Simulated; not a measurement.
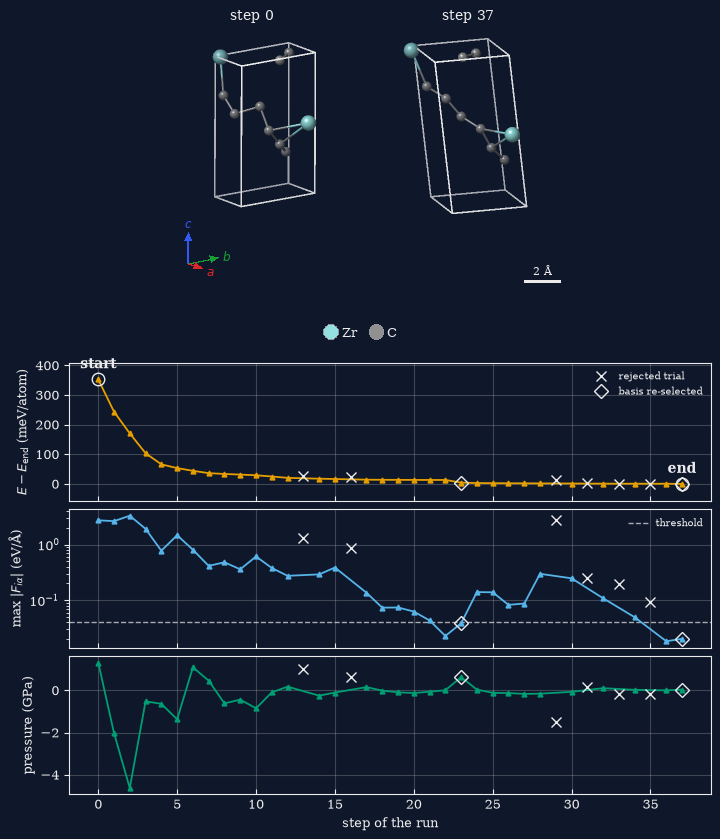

First and last geometry of a relaxation of crystalline ZrC$_{4}$ (a generated structure, set up in P1) (coarse preliminary run), with the history of the run. Style: ball-and-stick. Shown: the cell of the calculation, slightly off an axis.

Method: DFT PBE, scalar-relativistic, plane waves, PAW.

Input
```yaml
crystal:
  lattice:
    - [4.0457671897, 0.0, 0.0]
    - [0.8912588061, 4.1489854817, 0.0]
    - [0.0546107521, 1.283422243, 7.8868536981]
  atoms:
    - { symbol: Zr, position: [0.9747560902, 0.9194264587, 0.5045571531] }
    - { symbol: Zr, position: [0.01803499, 0.0651818114, 0.9889413396] }
    - { symbol: C, position: [0.2340139353, 0.0310668916, 0.7340428228] }
    - { symbol: C, position: [0.2502424058, 0.8744482616, 0.2539306305] }
    - { symbol: C, position: [0.8055626437, 0.5886108091, 0.9707680003] }
    - { symbol: C, position: [0.6830466449, 0.4874092541, 0.4714618835] }
    - { symbol: C, position: [0.5409886743, 0.8099335881, 0.9848241518] }
    - { symbol: C, position: [0.4492150006, 0.1049850556, 0.6107057719] }
    - { symbol: C, position: [0.5276665105, 0.4221880088, 0.6385069529] }
    - { symbol: C, position: [0.5164731047, 0.6967498612, 0.3422612938] }
basis:
  ecutwfc: 420
kpoints:
  mp_grid: { grid: [4, 4, 2] }
hamiltonian:
  xc: pbe
scf:
  occupations: { method: gaussian, width: 0.1 }
  lower_state_search: "off"
output:
  forces: true
  stress: true
  eigenvalues: true
relax:
  adjacent_minimum: "off"
  f_tol: 0.04
  max_steps: 70
  cell: { stress_tol: 0.4 }
```

Run as
```bash
dft run input.yaml --threads 1 --pin off --max-ram 2560MiB --backend cpu --events-out ev --progress --plain --runs-dir out
```

Read the history and describe the run.

It converged. C8 moves most relative to the cell: 1.00 Å along [−2 3 1]. By element the largest moves are C 1.00 Å, Zr 0.66 Å. The drawn cell changes as follows: a 4.046 → 3.934 Å (−2.8 %), b 4.244 → 4.308 Å (+1.5 %), c 7.991 → 8.595 Å (+7.6 %), α 80.9° → 92.6°, β 89.6° → 100.2°, γ 77.9° → 86.5°; the volume changes by +8.0 %. Some distances before and after: Zr1–C8 2.312 → 3.751 Å, Zr1–C6 2.425 → 3.475 Å, Zr1–C9 3.669 → 2.632 Å, Zr1–C9 (another image) 2.837 → 3.574 Å. Near contacts open, among them: Zr1–C6 (2.42 → 3.48 Å), Zr1–C8 (2.31 → 3.75 Å). Bond angles that change, for instance: Zr1–C6–C9 103.2° → 157.3°, Zr1–C8–C9 137.2° → 86.6°, C3–C8–C9 105.7° → 156.2°. The space group stays P1 (No. 1). Over 29 accepted moves (37 points after the start) the energy falls by 353 meV per atom. The largest force component goes from 2.7 to 0.02 eV/Å. The pressure goes from 1.32 to 0.04 GPa. The line search rejected the trial steps at points 13, 16, 29, 31, 33, 35 of the run, counted from 0. The SCF was repeated twice at an unchanged geometry on a basis and grid sized afresh for the cell, which shifted the energy by 8.9 meV per atom at most.

```json
{"step": "0", "E − E(0), meV/atom": "0.00", "largest force component, eV/Å": "2.7240", "pressure, GPa": "1.32", "volume, Å³/atom": "13.239", "note": ""}
{"step": "1", "E − E(0), meV/atom": "-109.25", "largest force component, eV/Å": "2.6332", "pressure, GPa": "-2.02", "volume, Å³/atom": "13.814", "note": ""}
{"step": "2", "E − E(0), meV/atom": "-182.45", "largest force component, eV/Å": "3.2958", "pressure, GPa": "-4.63", "volume, Å³/atom": "14.054", "note": ""}
{"step": "3", "E − E(0), meV/atom": "-249.35", "largest force component, eV/Å": "1.9154", "pressure, GPa": "-0.52", "volume, Å³/atom": "13.789", "note": ""}
{"step": "4", "E − E(0), meV/atom": "-286.95", "largest force component, eV/Å": "0.7743", "pressure, GPa": "-0.64", "volume, Å³/atom": "14.154", "note": ""}
{"step": "5", "E − E(0), meV/atom": "-299.59", "largest force component, eV/Å": "1.4710", "pressure, GPa": "-1.37", "volume, Å³/atom": "14.185", "note": ""}
{"step": "6", "E − E(0), meV/atom": "-308.74", "largest force component, eV/Å": "0.8064", "pressure, GPa": "1.09", "volume, Å³/atom": "14.057", "note": ""}
{"step": "7", "E − E(0), meV/atom": "-316.67", "largest force component, eV/Å": "0.4139", "pressure, GPa": "0.46", "volume, Å³/atom": "13.929", "note": ""}
{"step": "8", "E − E(0), meV/atom": "-319.34", "largest force component, eV/Å": "0.4806", "pressure, GPa": "-0.62", "volume, Å³/atom": "13.982", "note": ""}
{"step": "9", "E − E(0), meV/atom": "-321.54", "largest force component, eV/Å": "0.3591", "pressure, GPa": "-0.44", "volume, Å³/atom": "13.980", "note": ""}
{"step": "10", "E − E(0), meV/atom": "-323.76", "largest force component, eV/Å": "0.6106", "pressure, GPa": "-0.85", "volume, Å³/atom": "14.013", "note": ""}
{"step": "11", "E − E(0), meV/atom": "-328.00", "largest force component, eV/Å": "0.3795", "pressure, GPa": "-0.10", "volume, Å³/atom": "14.048", "note": ""}
{"step": "13", "E − E(0), meV/atom": "-324.73", "largest force component, eV/Å": "1.3060", "pressure, GPa": "1.01", "volume, Å³/atom": "14.234", "note": "rejected"}
{"step": "14", "E − E(0), meV/atom": "-335.38", "largest force component, eV/Å": "0.2912", "pressure, GPa": "-0.25", "volume, Å³/atom": "14.248", "note": ""}
{"step": "16", "E − E(0), meV/atom": "-330.27", "largest force component, eV/Å": "0.8551", "pressure, GPa": "0.64", "volume, Å³/atom": "14.202", "note": "rejected"}
{"step": "17", "E − E(0), meV/atom": "-338.74", "largest force component, eV/Å": "0.1365", "pressure, GPa": "0.15", "volume, Å³/atom": "14.233", "note": ""}
{"step": "19", "E − E(0), meV/atom": "-339.31", "largest force component, eV/Å": "0.0741", "pressure, GPa": "-0.09", "volume, Å³/atom": "14.225", "note": ""}
{"step": "20", "E − E(0), meV/atom": "-339.49", "largest force component, eV/Å": "0.0626", "pressure, GPa": "-0.12", "volume, Å³/atom": "14.190", "note": ""}
{"step": "21", "E − E(0), meV/atom": "-339.61", "largest force component, eV/Å": "0.0434", "pressure, GPa": "-0.06", "volume, Å³/atom": "14.169", "note": ""}
{"step": "23", "E − E(0), meV/atom": "-348.56", "largest force component, eV/Å": "0.0387", "pressure, GPa": "0.63", "volume, Å³/atom": "14.164", "note": "same geometry, new basis"}
{"step": "24", "E − E(0), meV/atom": "-350.00", "largest force component, eV/Å": "0.1400", "pressure, GPa": "0.04", "volume, Å³/atom": "14.187", "note": ""}
{"step": "26", "E − E(0), meV/atom": "-350.75", "largest force component, eV/Å": "0.0826", "pressure, GPa": "-0.13", "volume, Å³/atom": "14.181", "note": ""}
{"step": "27", "E − E(0), meV/atom": "-350.94", "largest force component, eV/Å": "0.0872", "pressure, GPa": "-0.17", "volume, Å³/atom": "14.193", "note": ""}
{"step": "28", "E − E(0), meV/atom": "-351.24", "largest force component, eV/Å": "0.2982", "pressure, GPa": "-0.16", "volume, Å³/atom": "14.214", "note": ""}
{"step": "30", "E − E(0), meV/atom": "-351.57", "largest force component, eV/Å": "0.2474", "pressure, GPa": "-0.07", "volume, Å³/atom": "14.239", "note": ""}
{"step": "31", "E − E(0), meV/atom": "-350.73", "largest force component, eV/Å": "0.2480", "pressure, GPa": "0.16", "volume, Å³/atom": "14.363", "note": "rejected"}
{"step": "33", "E − E(0), meV/atom": "-351.78", "largest force component, eV/Å": "0.1951", "pressure, GPa": "-0.15", "volume, Å³/atom": "14.326", "note": "rejected"}
{"step": "34", "E − E(0), meV/atom": "-352.25", "largest force component, eV/Å": "0.0494", "pressure, GPa": "0.03", "volume, Å³/atom": "14.296", "note": ""}
{"step": "36", "E − E(0), meV/atom": "-352.32", "largest force component, eV/Å": "0.0184", "pressure, GPa": "0.00", "volume, Å³/atom": "14.300", "note": ""}
{"step": "37", "E − E(0), meV/atom": "-353.07", "largest force component, eV/Å": "0.0203", "pressure, GPa": "0.04", "volume, Å³/atom": "14.300", "note": "same geometry, new basis"}
```

Cost: the PBE cell relaxation behind this (10 atoms in its input) took 6.1 min of wall time on one thread of Arm Neoverse V2, with a peak memory of 0.38 GiB. The host was shared with other jobs. The program was a development build.
